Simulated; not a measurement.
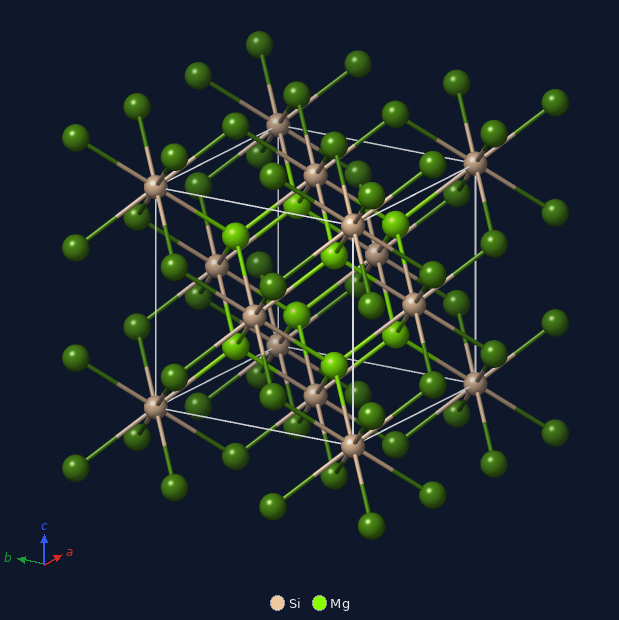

An orthographic ball-and-stick view of the structure, from a general direction. One conventional unit cell is framed, with atoms on its boundary repeated. Outside the box, the atoms bonded to those within are drawn, in fainter colours.

Mg2Si, space group Fm-3m (No. 225), a = 6.46 Å, b = 6.46 Å, c = 6.46 Å, α = 90.00°, β = 90.00°, γ = 90.00°.

Setup: DFT, PBE, plane waves, PAW; a kinetic-energy cutoff of 420 eV, k-points about 0.21 Å⁻¹ apart, Fermi-Dirac smearing of 0.02 eV, no spin polarisation.

**What does the calculation say: metal or gapped?**

A semiconductor at this level, with a gap of 0.27 eV, indirect; the smallest direct gap is 1.57 eV.

**Which way would the volume go on relaxing?**

The computed pressure is -2.3 GPa (stretched: it would shrink).

The structure comes from a structure type filled with these elements by a generator (whether the compound takes this form wasn't checked). The cell was then strained or its atoms displaced on purpose. It was the input of a calculation with the program.

The PBE single point behind this (3 atoms in its input) needed 0.76 s of wall time on 2 threads of AMD EPYC 7R13 (Zen 3), with a peak memory of 0.53 GiB. Command: `dft run input.yaml --threads 2 --pin off --max-ram 20275MiB --backend cpu --events-out ev --progress --plain --runs-dir out`. The host was shared with other jobs. The program was a development build.
